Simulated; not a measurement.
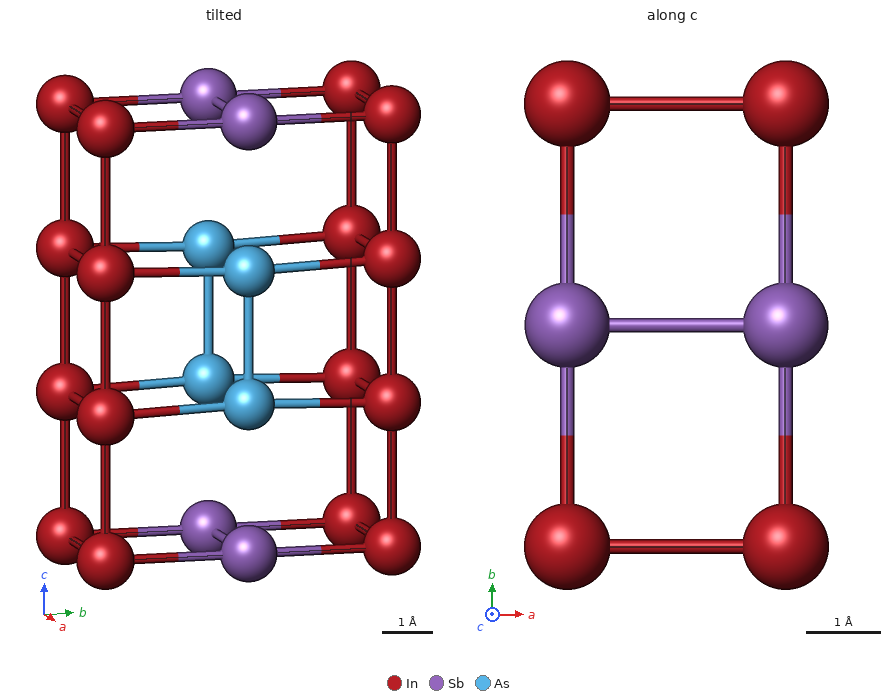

View slightly off an axis and along the c axis, drawn as a ball-and-stick model. Atoms at the boundary of the conventional unit cell (the box) are drawn once for each face, edge or corner they touch. Cell: a = 2.96 Å, b = 6.01 Å, c = 8.85 Å, α = 90.00°, β = 90.00°, γ = 90.00°.

The initial geometry was a structure type filled with these elements by a generator (whether the compound takes this form wasn't checked). Earlier steps of the study may have refined or changed the cell and positions. It was the input of a calculation with the program.

Q: What structure is drawn here?

A: Chemical formula In3SbAs2. Its lattice is primitive orthorhombic, its space group Pmmm (No. 47). The cell has 6 atoms, namely 3 In, 1 Sb, 2 As. Neighbours within bonding distance: In 6, Sb 4 and As 3.

Theory: DFT PBE, scalar-relativistic, plane waves, PAW. Numerical settings: 420 eV cutoff, Brillouin-zone sampling on a 12×8×4 mesh, Gaussian smearing of 0.1 eV, no spin polarisation.

Q: Metal or not?

A: A metal: bands cross the Fermi level.

Q: Give the Bader charge of each element.

A: In +0.12 to +0.22 e; Sb -0.03 e; As -0.27 e.

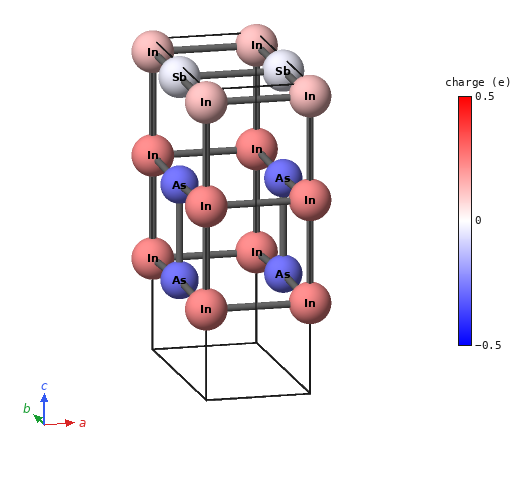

The atoms coloured by those charges. The run's cell of 6 atoms is drawn, so axes and origin can differ from the first picture.

Q: Does this geometry sit at a stationary point of the energy?

A: Yes. All forces vanish to within 0.01 eV/Å. The pressure is 0.0 GPa, close to zero.

Run time: the PBE single point behind this (6 atoms in its input) took 5 min of wall time on one thread of Intel Xeon at 2.7 GHz, with a peak memory of 1.2 GiB. Command: `dft run input.yaml --threads 1 --pin off --max-ram 2560MiB --backend cpu --events-out ev --progress --plain --runs-dir out`. The host was shared with other jobs. The program was a development build.
